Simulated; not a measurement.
System: EuCl2.

The calculation's input:

```
crystal:
  lattice:
    - [0.0, 3.57117409, 3.57117409]
    - [3.57117409, 0.0, 3.57117409]
    - [3.57117409, 3.57117409, 0.0]
  atoms:
    - { symbol: Eu, position: [0.0, 0.0, 0.0], spin: 8.5 }
    - { symbol: Cl, position: [0.25, 0.25, 0.25] }
    - { symbol: Cl, position: [0.75, 0.75, 0.75] }
hamiltonian:
  xc: pbe
  pseudopotentials: { kind: paw }
magnetization:
  spin_polarized: true
kpoints:
  mp_grid: { grid: [7, 7, 7] }
scf:
  occupations: { method: fermi_dirac, width: 0.05 }
output:
  forces: true
  stress: true
  eigenvalues: true
  write_density: true
  write_potential: true
  elf: true
  volumetric_format: npy
```

Run with:

```sh
dft run input.yaml --threads 2 --pin off --max-ram 5120MiB --backend cpu --events-out ev --progress --plain --runs-dir out
```

Below, planes, directions and counts refer to the conventional cell (a = 7.14 Å, b = 7.14 Å, c = 7.14 Å, α = 90.00°, β = 90.00°, γ = 90.00°).

Space group Fm-3m; a generated structure, not necessarily the stable one; built by placing these elements on a known structure type; no Hubbard U on the f states and no spin–orbit coupling; spin-polarised.

Computed with an electronic-structure code, Kohn-Sham DFT of a periodic cell, PBE, built-in PAW.

Predict the valence pseudo-density, electron localisation function and spin density between the atoms.

Eu–Cl (3.09 Å): ρ is about 0.14 e/Å³ halfway; the ELF peaks at about 0.90 in the valence shell of Cl, 0.8 Å from its nucleus, and drops to about 0.05 between the two atoms: no shared electron pair shows on this line.
The largest spin moments sit on Eu: +6.9 μB (×4) in one cell of 12 atoms: parallel main moments, as the calculation's own cell holds one site of this kind. The cell of the calculation (3 atoms) carries 7.0 μB of net spin moment.

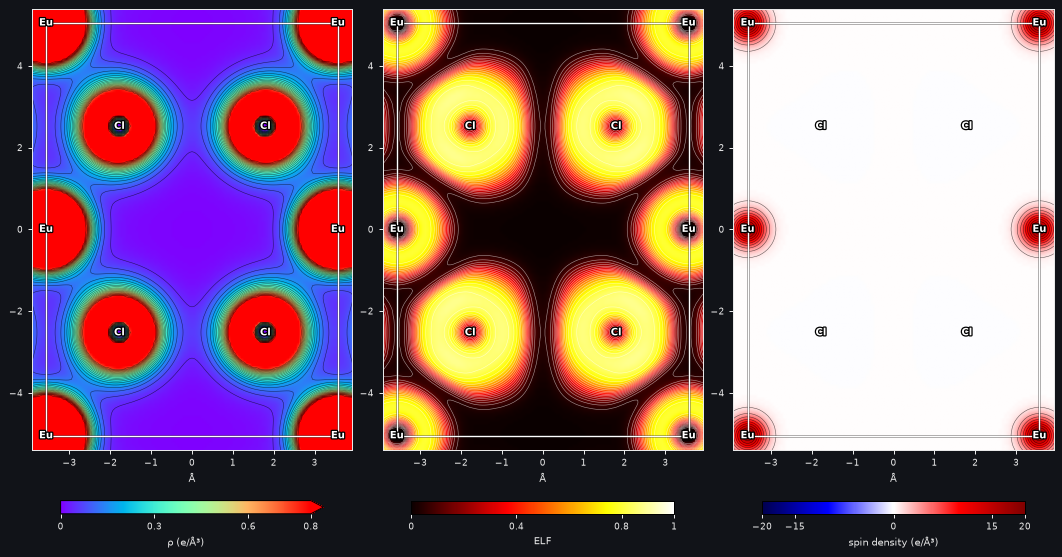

Computed valence pseudo-density, electron localisation function and spin density on the (101) plane of the conventional cell, in this order. 

In a PAW calculation such maps are meaningful between the atoms, not at the nuclei.

Run time: the PBE single point behind this (3 atoms in its input) took 10 s on 2 threads of Arm Neoverse N1, with a peak memory of 0.44 GiB. The host was shared with other jobs. The program was a development build.
